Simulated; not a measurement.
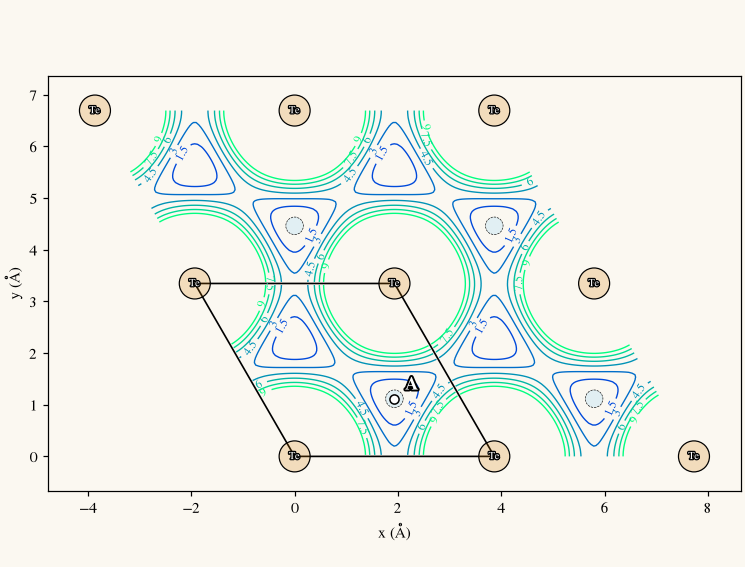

CO on a two-dimensional sheet of HfTe₂ of the 1H type (12 atoms of substrate and one adsorbate in a 2 × 2 cell). 
- CO (O end down) is moved over the surface cell at a fixed height above a rigid substrate; the origin of the map has the adsorbate above Te5; the height is held at 3.50 Å.
- Places are given modulo a cell vector. The map is drawn in real space over the plane of the surface.
- The scan uses a 6 × 6 grid; 10 points were computed and 26 follow by symmetry.
- Places are given in fractions of the 1 × 1 surface cell.
- All energies are given in meV relative to the lowest grid point.
- At a fixed height the lowest place need not be the adsorption site.
- Computed with DFT PBE+D3(BJ), scalar-relativistic, plane waves, PAW. Settings: cutoff 420 eV, k-mesh 6×6×1, gaussian smearing 0.05 eV, no spin polarisation.

The picture shows contour lines labelled in meV (none above 9), labelled circles for the atoms of the top layer and small ones for the second layer, the outline of one cell of the 2 × 2 shown, the point A. Between grid points the surface is interpolated.

Find the lowest pass out of the well at A.

The easiest path leads from the well at a threefold hollow over a second-layer Hf atom, (4/6, 2/6) of the cell vectors to a well of about the same depth at a threefold hollow, (2/6, 4/6) of the cell vectors. Its highest point lies about 3.2 meV above the bottom of the first well on the interpolated surface, at a bridge site between two Te atoms, (0/6, 3/6) of the cell vectors. This is the barrier on the constrained surface; relaxing the other coordinates would change it.

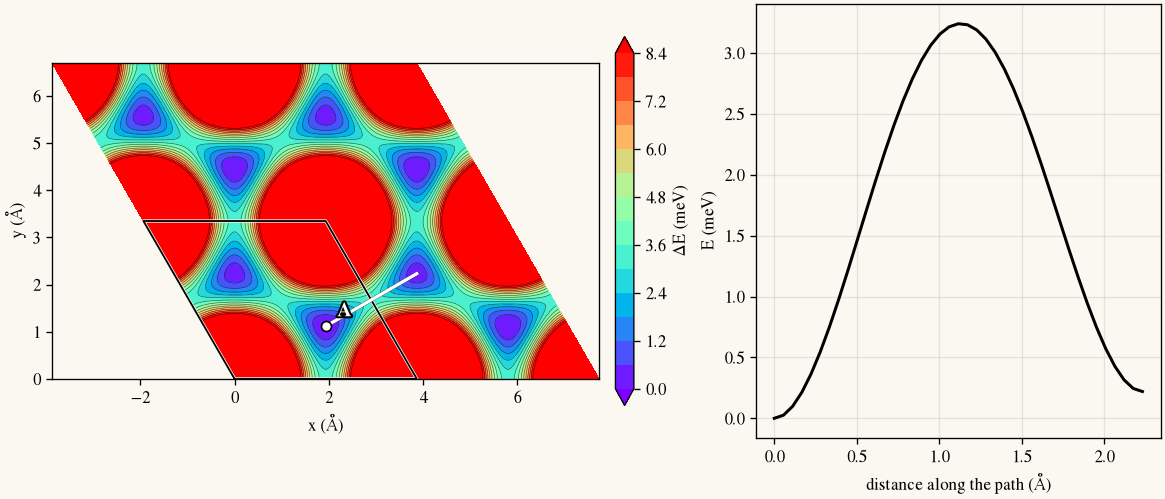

The picture shows filled contours, a line along the lowest path, the outline of one cell of the 2 × 2 shown, one colour for all values above the top of the scale, the energy along the path at the right. Between grid points the surface is interpolated.

PAW datasets: the set soft_1.

Run time: a run of the calculation behind this (14 atoms in its input) needed 28 min (wall time) on 2 threads of Arm Neoverse V2. The command was `dft run input.yaml --threads 2 --pin off --max-ram 6144MiB --backend cpu --events-out ev --progress --plain --runs-dir out`. The host was shared with other jobs. The program was a development build.
